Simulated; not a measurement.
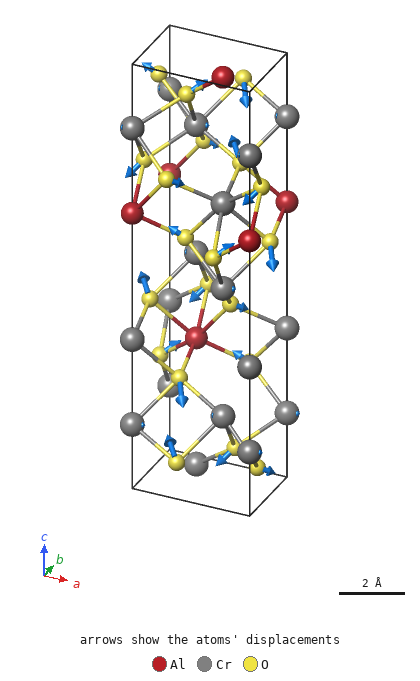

One vibrational mode of crystalline AlCr$_{3}$O$_{6}$ (a generated structure) at the zone centre. The blue arrows are the displacements of the atoms (eigenvector over the root of the mass), of arbitrary overall length and sign. A ball-and-stick model of the conventional cell (3 times the calculation's cell), seen slightly off an axis. Lengths and directions refer to the drawn axes.

The calculation used DFT PBE, scalar-relativistic, plane waves, PAW.

Input file:
```yaml
crystal:
  lattice:
    - [2.4877638613, 1.436311135, 4.4994729254]
    - [-2.4877638613, 1.436311135, 4.4994729254]
    - [0.0, -2.87262227, 4.4994729254]
  atoms:
    - { symbol: Al, position: [0.3512031921, 0.3512031921, 0.3512031921] }
    - { symbol: Cr, position: [0.1505720174, 0.1505720174, 0.1505720174], spin: 2.7 }
    - { symbol: Cr, position: [0.8490063222, 0.8490063222, 0.8490063222], spin: 2.64 }
    - { symbol: Cr, position: [0.648890516, 0.648890516, 0.648890516], spin: 2.66 }
    - { symbol: O, position: [0.2452201663, 0.5528189518, 0.9568766555] }
    - { symbol: O, position: [0.5528189518, 0.9568766555, 0.2452201663] }
    - { symbol: O, position: [0.9568766555, 0.2452201663, 0.5528189518] }
    - { symbol: O, position: [0.7348189637, 0.4472303311, 0.0633628838] }
    - { symbol: O, position: [0.4472303311, 0.0633628838, 0.7348189637] }
    - { symbol: O, position: [0.0633628838, 0.7348189637, 0.4472303311] }
basis:
  ecutwfc: 420
kpoints:
  mp_grid: { grid: [6, 6, 6] }
hamiltonian:
  xc: pbe
scf:
  occupations: { method: gaussian, width: 0.02 }
output:
  eigenvalues: true
  populations: true
magnetization:
  spin_polarized: true
phonons:
  method: dfpt
  dielectric: true
  rigid_motions: translations
  eigenvectors: true
  qmesh: [2, 2, 2]
  temperatures: { t_max: 1000, t_step: 100 }
  qpath:
    path:
      - [[0.0, 0.0, 0.0], [-0.5, -0.5, -0.5], [-0.5, -0.23459994, -0.76540006]]
      - [[-0.23459994, 0.23459994, -0.5], [0.0, 0.0, -0.5], [0.0, 0.0, 0.0], [0.0, 0.36729997, -0.36729997]]
      - [[-0.36729997, 0.0, -0.63270003], [-0.5, 0.0, -0.5], [0.0, 0.0, 0.0]]
    npoints: 8
```

Command:
```bash
dft run input.yaml --threads 4 --pin off --max-ram 8192MiB --backend cpu --events-out ev --progress --plain --runs-dir out
```

Frequencies are those without the non-analytic (LO–TO) term.

> What mode is this, and where does it lie in the spectrum?

This is the E mode (doubly degenerate; one member of the set is drawn) at 17.8 THz, optical level 17 of 18, counted from below, infrared- and Raman-active by symmetry. It stretches the shortest Al–O bonds (1.89 Å); the kinetic energy is shared as O 96 %, Cr 2 %, Al 2 %. Its infrared intensity is 0.02 (D/Å)²/amu for the set.

Cost: the PBE phonon run behind this needed 72 min on 4 threads of Intel Xeon at 2.7 GHz, with a peak memory of 3.8 GiB. The host was shared with other jobs. The program was a development build.
